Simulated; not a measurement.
System: zincblende AlP, space group F-43m (No. 216), 2 atoms in the primitive cell, relaxed with r2SCAN; unstrained, cubic a = 5.479 Å. The cell is strained along z with the other two lengths held; symmetry fixes the atoms. Points keep the names of the unstrained cell; those that the strain makes unlike carry their directions on the cubic axes x, y, z. Level of theory: r2SCAN, built-in PAW set, no spin polarisation, no spin-orbit coupling, 8×8×8 k mesh, 500 eV cutoff.

At 0 % the lowest conduction levels at the points plotted lie 1.93 eV (X [001]), 1.93 eV (X [100]/[010]) and 3.91 eV (Γ) above the valence top at Γ.

Q: How does each level move from −4 % to +4 %?

A: X [001] rises by 0.50 eV, X [100]/[010] goes from 1.80 through a maximum of 1.93 eV near 0 % to 1.86 eV and Γ falls by 0.67 eV. Unstrained, the X points are equivalent. At −4 % the lowest conduction level is 1.57 eV at X [001] and 1.80 eV at X [100]/[010] above the valence top, a splitting of 0.23 eV, or 57 meV for each 1 % of strain on average.

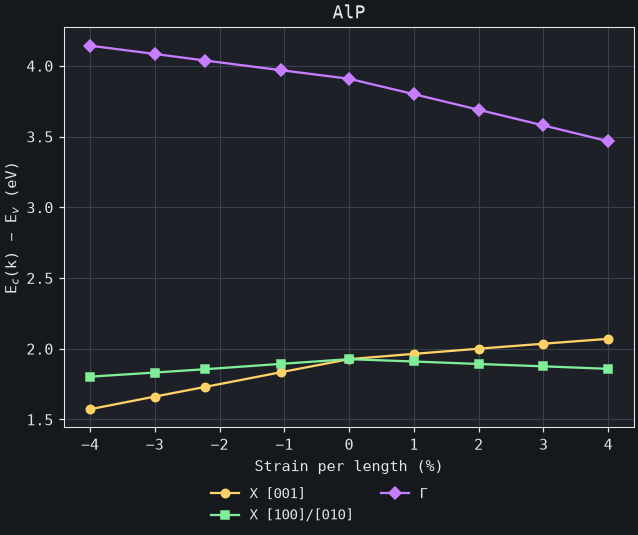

Lowest conduction level at each named k point, counted from the valence-band top at Γ.

| strain | X [001] (eV) | X [100]/[010] (eV) | Γ (eV) |
| --- | --- | --- | --- |
| −4 % | 1.57 | 1.80 | 4.14 |
| −3 % | 1.66 | 1.83 | 4.08 |
| −2.22 % | 1.73 | 1.86 | 4.04 |
| −1.05 % | 1.83 | 1.89 | 3.97 |
| 0 % | 1.93 | 1.93 | 3.91 |
| +1 % | 1.96 | 1.91 | 3.80 |
| +2 % | 2.00 | 1.89 | 3.69 |
| +3 % | 2.04 | 1.88 | 3.58 |
| +4 % | 2.07 | 1.86 | 3.47 |

The strain splits the threefold valence top at Γ, and levels count from its highest part. The PAW data sets were made with another functional. LDA, GGA and most meta-GGA functionals understate gaps.

Run times: 9 timed runs behind this (r2SCAN single point; inputs of 2 atoms) needed 1.4 to 3.8 s of wall time each (median 2.2 s), on 2 to 4 threads of AMD EPYC (Zen 3) or AMD EPYC 7R13 (Zen 3), where recorded. Launch command of the longest: `dft run input.yaml --threads 4 --pin off --max-ram 4608MiB --backend cpu --events-out ev --progress --plain --runs-dir out`. Some hosts were shared, so the times are rough. The program was a development build.
